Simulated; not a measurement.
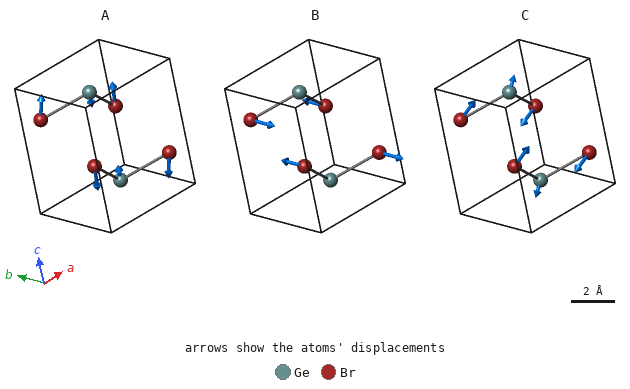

Modes of crystalline GeBr2 (a generated structure), space group P2₁/m (No. 11), at the zone centre. The blue arrows give the relative displacements of the atoms. The picture is a ball-and-stick view of the cell of the calculation, seen from a free direction.

The calculation used an electronic-structure code, DFT PBE, scalar-relativistic, plane waves, PAW.

Frequencies are those without the non-analytic (LO–TO) term.

Q: Give the symmetry species and the selection rules of each.

A: A is A_g, Raman-active by symmetry (131 cm⁻¹). B is A_u, infrared-active by symmetry (92 cm⁻¹). C is A_g, Raman-active by symmetry (49 cm⁻¹). The crystal has a centre of inversion, so no mode is both.

Limits of the set-up: without a dispersion correction the spacing of layers or molecules that only dispersion holds together is unreliable.

Run time: a run of the PBE phonon calculation behind this needed 5.8 min of wall time on 4 threads of Arm Neoverse V2, with a peak memory of 2.4 GiB. The host was shared with other jobs. The program was a development build.
